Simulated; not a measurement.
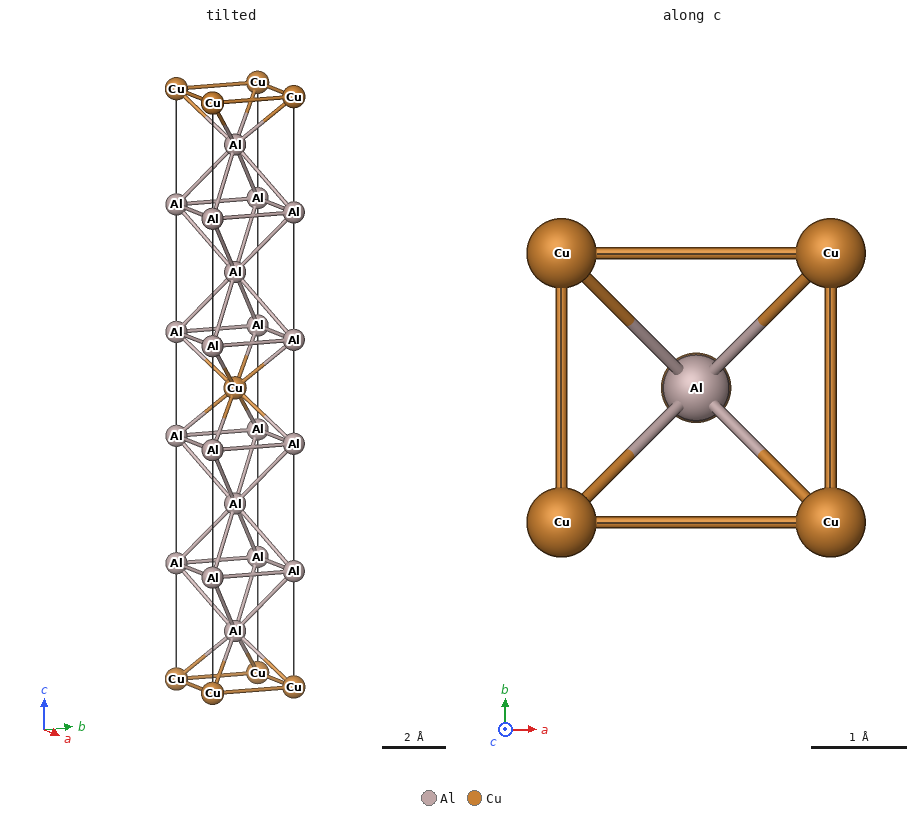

Drawn in the ball-and-stick manner and seen slightly off an axis and along the c axis. Atoms at the boundary of the conventional unit cell (the box) are drawn once for each face, edge or corner they touch. Cell: a = 2.83 Å, b = 2.83 Å, c = 19.11 Å, α = 90.00°, β = 90.00°, γ = 90.00°.

Starting structure: a structure type filled with these elements by a generator (whether the compound takes this form wasn't checked). Earlier steps of the study may have refined or changed the cell and positions. It was run through an electronic-structure code as a DFT input.

> Notes on the structure:

The formula is Al4Cu. The lattice is body-centred tetragonal and the space group I4/mmm (No. 139). It has 10 atoms to the cell (8 Al, 2 Cu). Cu is linked to eight Al and four Cu in a distorted cuboctahedral arrangement (about 2.6 Å to Al, 2.8 Å to Cu). Al takes two kinds of site: 4e with eight Al and four Cu in a distorted cuboctahedral arrangement (about 2.9 Å to Al, 2.6 Å to Cu); 4e with twelve Al in a cuboctahedral arrangement at about 2.8 Å. The bonds build a three-dimensional framework.

The numbers come from DFT PBEsol, scalar-relativistic, plane waves, PAW, using a basis cut at 420 eV, k-points about 0.17 Å⁻¹ apart, Gaussian smearing of 0.1 eV, no spin polarisation.

> Does it come out as a metal, or with a gap?

No gap: in this calculation bands cross the Fermi level.

> What net charge does each kind of atom have (Bader)?

Al +0.01 to +0.56 e; Cu -1.13 e.

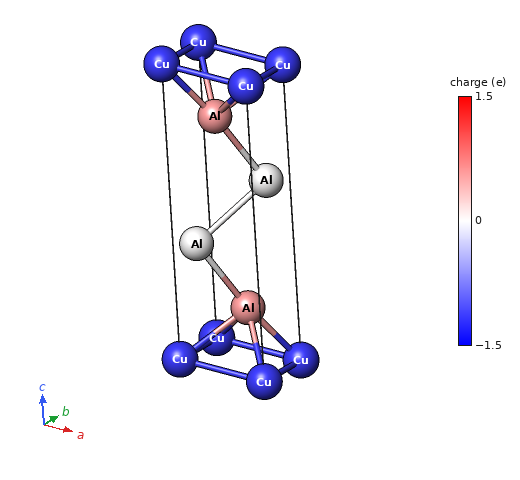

The atoms coloured by those charges. The run's cell of 5 atoms is drawn in a reduced setting, so axes and origin can differ from the first picture.

> Can this geometry be taken as optimised?

No. The largest force is 0.15 eV/Å, on Al. The pressure is -2.5 GPa, so the cell would contract.

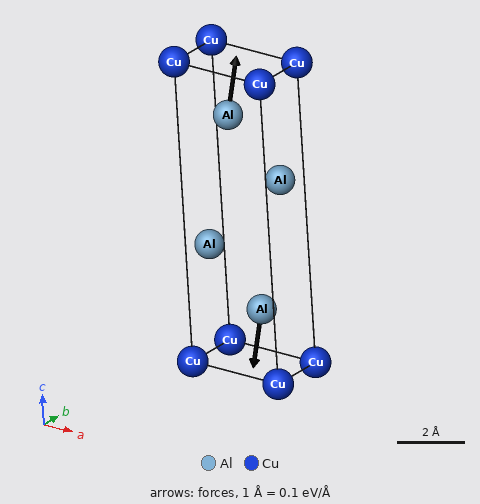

The forces as arrows. The run's cell of 5 atoms is drawn in a reduced setting, so axes and origin can differ from the first picture.

Run time: the PBEsol single point behind this (5 atoms in its input) took 79 s of wall time on one thread of Intel Xeon 6975P-C (Granite Rapids), with a peak memory of 1.4 GiB. The command was `dft run input.yaml --threads 1 --pin off --max-ram 3072MiB --backend cpu --events-out ev --progress --plain --runs-dir out`. The host was shared, and the program was a development build.
